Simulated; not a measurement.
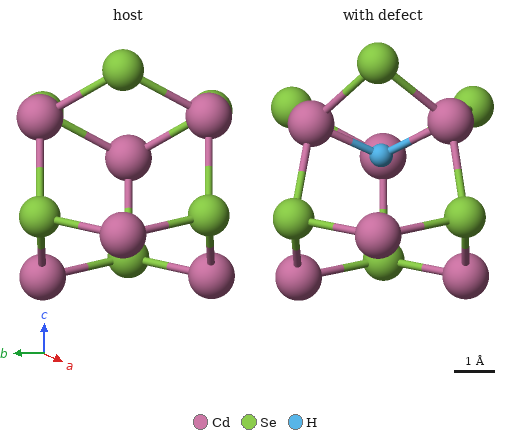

Left: perfect CdSe. Right: the same region with one point defect, after relaxing the atoms in a supercell of 96 sites. The picture is a ball-and-stick view of the atoms within 3.8 Å of one point, seen from a free direction.

Level of theory: DFT, PBEsol, PAW, plane waves. Settings: plane-wave cutoff 420 eV; k-point mesh 1 × 1 × 1; mesh shifted by (0.25, 0.25, 0.25); no spin polarisation. Fermi-Dirac smearing of 0.01 eV. A uniform background neutralises the charged cell. The axes drawn are those of the host's conventional cell.

> Which defect is it?

An extra hydrogen atom is put between the host's atoms (an interstitial).

The charge state of the cell is −1.

> What does the relaxation do around it?

The H atom starts at a place that has, in the undisturbed host, about 6 Se at 2.81 to 3.32 Å, 6 Cd at 2.81 to 3.31 Å around it and ends with 3 Cd at 2.08 to 2.17 Å. Of the host's atoms, a cadmium atom moves furthest from its site, by 0.48 Å. The H atom itself moves about 0.68 Å from where it was put, the exact value depending on how a shift of the host is counted.

Limits of the set-up: the cell is charged, on a uniform background, and energies carry no finite-size correction.

Time and hardware: the PBEsol relaxation behind this (97 atoms in its input) took 26 s (wall time) on one NVIDIA GB300 GPU, with 8 threads of Arm Neoverse V2. Launch command: `dft run in.yaml --threads 8 --pin off --max-ram 118750MiB --runs-dir r --events-out ev --progress --plain --backend cuda --devices 0,`. The machine was shared with other jobs. The program was a development build.
